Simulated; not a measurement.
System: SiO₂, space group Pnma (No. 62) (cell built by us, not taken from a database).

Starting cell:
```
CELL_PARAMETERS angstrom
8.76592 0.00000 0.00000
0.00000 2.69319 0.00000
0.00000 0.00000 4.42537
ATOMIC_POSITIONS crystal
Si 0.63538 0.25000 0.04146
Si 0.86462 0.75000 0.54146
Si 0.13538 0.25000 0.45854
Si 0.36462 0.75000 0.95854
O 0.77436 0.25000 0.33879
O 0.72564 0.75000 0.83879
O 0.27436 0.25000 0.16121
O 0.22564 0.75000 0.66121
O 0.46598 0.25000 0.79009
O 0.03402 0.75000 0.29009
O 0.96598 0.25000 0.70991
O 0.53402 0.75000 0.20991
```

How it was computed, with an electronic-structure code: infrared-active and silent optical phonons at the zone centre of an insulator with atoms at rest in the given cell, intensity summed over the level, zero macroscopic field, imaginary frequencies are negative, field response on a mesh refined by the program; PAW. Level: PBE, no spin polarisation.

- wave cutoff: 420 eV
- k mesh: 4×8×6
- occupations: fixed
- pressure: 0 GPa

Predict the infrared spectrum of the zone-centre phonons.

The strongest infrared line is at 595.0 cm⁻¹, followed by 470.4 (63 % of it), 631.7 (56 % of it) and 552.2 (23 % of it).

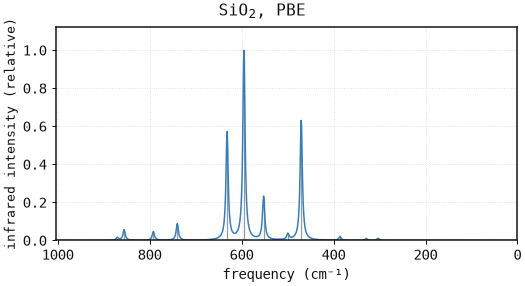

Lines are broadened by Lorentzians of 5.7 cm⁻¹ full width; the spectrum is scaled to its strongest line. These are zero-field (TO) frequencies; inactive modes don't show.

Run time: the PBE phonon run behind this took 14 min of wall time on one thread of Arm Neoverse V1, with a peak memory of 2 GiB. Command: `dft run input.yaml --threads 1 --pin off --max-ram 2560MiB --backend cpu --events-out ev --progress --plain --runs-dir out`. The host was shared, so the time is rough. The program was a development build.
